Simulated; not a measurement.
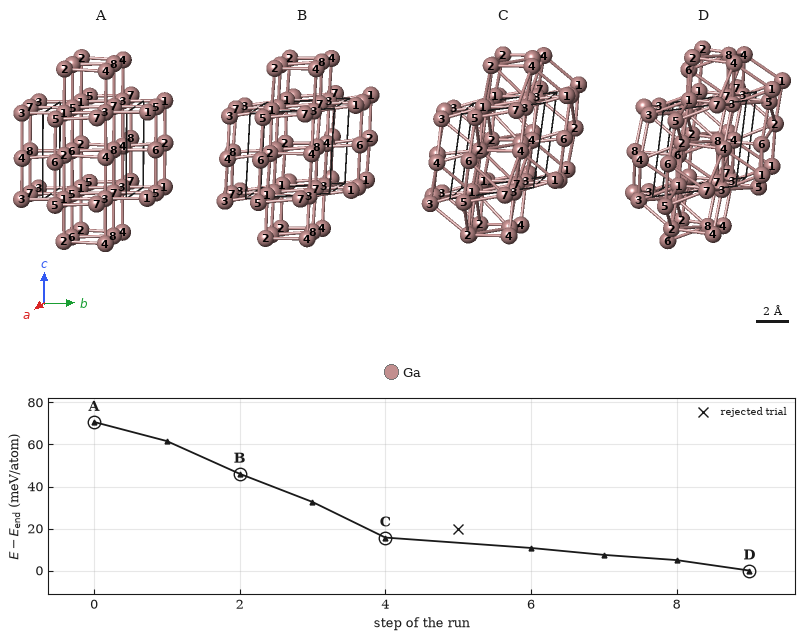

Frames of a relaxation of solid Ga (a generated structure, set up in P1) (coarse preliminary run), marked on the history of the run. A ball-and-stick model of the cell of the calculation, seen slightly off an axis.

These are results of DFT PBE, scalar-relativistic, plane waves, PAW, not measurements. Settings: plane-wave cutoff 420 eV; k-point mesh 4 × 4 × 4; occupations gaussian; smearing width 0.2 eV; no spin polarisation; cell and atoms relaxed; force threshold 0.025 eV/Å; at most 60 steps.

What happens along the run?

The run was cut off at its time limit before the relaxation converged, so the last structure is only a point on the way. The energy falls by 70.7 meV per atom in 8 accepted moves (9 points after the start). The largest force component goes from 0.41 to 0.066 eV/Å. Pressure: 0.31 GPa at the start and 0.02 GPa at the end. The line search rejected the trial step at point 5 of the run, counted from 0. The largest move relative to the cell is that of Ga1, 0.62 Å along [−1 2 3]. Cell: a 5.550 → 5.344 Å (−3.7 %), b 5.354 → 5.483 Å (+2.4 %), c 5.454 → 5.493 Å (+0.7 %), α 88.0° → 73.8°, β 91.2° → 87.3°, γ 90.4° → 81.7°. Volume −5.6 %. Among the contacts that change: Ga1–Ga6 3.895 → 2.948 Å, Ga3–Ga5 3.899 → 2.964 Å, Ga2–Ga3 3.758 → 2.842 Å, Ga2–Ga8 3.769 → 2.858 Å. Bond angles that change, for instance: Ga1–Ga5–Ga1 179.1° → 132.2°, Ga2–Ga6–Ga2 176.7° → 131.7°, Ga2–Ga6–Ga8 88.8° → 57.7°. The space group stays P1 (No. 1). From step 0 to 2: Ga4 moves most (0.20 Å), volume −1.9 %, energy −24.7 meV per atom. From step 2 to 4: Ga4 moves most (0.25 Å), volume −2.9 %, energy −30.4 meV per atom. From step 4 to 9: Ga6 moves most (0.48 Å), volume −0.9 %, energy −15.7 meV per atom.

| step | E − E(0), meV/atom | largest force component, eV/Å | pressure, GPa | volume, Å³/atom | note |
| --- | --- | --- | --- | --- | --- |
| 0 | 0.00 | 0.4121 | 0.31 | 20.242 |  |
| 1 | -9.10 | 0.1345 | 0.34 | 20.133 |  |
| 2 | -24.65 | 0.1580 | 0.20 | 19.863 |  |
| 3 | -38.07 | 0.1174 | 0.45 | 19.575 |  |
| 4 | -55.01 | 0.0708 | 0.35 | 19.293 |  |
| 5 | -50.88 | 0.1792 | 0.19 | 19.001 | rejected |
| 6 | -59.95 | 0.0555 | -0.01 | 19.319 |  |
| 7 | -63.25 | 0.0605 | -0.02 | 19.232 |  |
| 8 | -65.73 | 0.1895 | -0.10 | 19.207 |  |
| 9 | -70.71 | 0.0658 | 0.02 | 19.116 |  |

Timing: the PBE cell relaxation behind this (8 atoms in its input) was stopped at its time limit after 9.7 min of wall time on one thread of Arm Neoverse V2, with a peak memory of 0.52 GiB. The command was `dft run input.yaml --threads 1 --pin off --max-ram 2560MiB --backend cpu --events-out ev --progress --plain --runs-dir out`. The host was shared, and the program was a development build.
